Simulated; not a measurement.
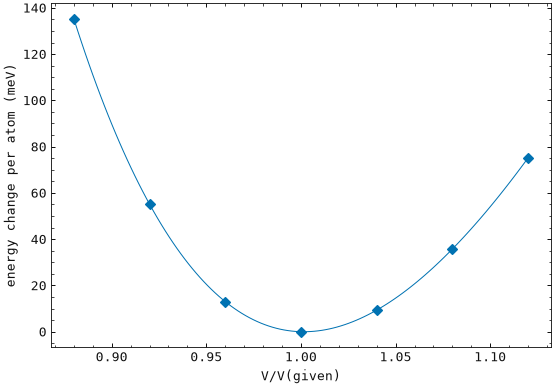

The picture above shows the energy change per atom against V/V(given).

Calculation: plane-wave DFT, scalar-relativistic PAW made under PBE with cores redone for the functional, no dispersion; the given relaxed cell is scaled uniformly, energy at zero smearing counts from the unscaled cell, pressure at the given Fermi-Dirac smearing is positive in compression. Level: LDA, no spin polarisation.

> For which of these solids was it computed?
A. Re, Fm-3m (No. 225), 14.4 Å³/atom
B. Ag, P6_3/mmc (No. 194), 16.0 Å³/atom
C. Rh, P6_3/mmc (No. 194), 13.3 Å³/atom

B, Ag: energy change per atom from 0 meV to 135 meV, V0 16.03 Å³/atom, B0 138 GPa. The others give: Re, energy change per atom from 0 meV to 329 meV, V0 14.38 Å³/atom, B0 404 GPa; Rh, energy change per atom from 0 meV to 237 meV, V0 13.24 Å³/atom, B0 316 GPa.

Time and hardware: 21 timed runs behind this took 0.63 to 4.1 s of wall time each (median 2.1 s), on 2 threads of Arm Neoverse V2 (where recorded). Some hosts were shared, so the times are rough. The program was a development build.
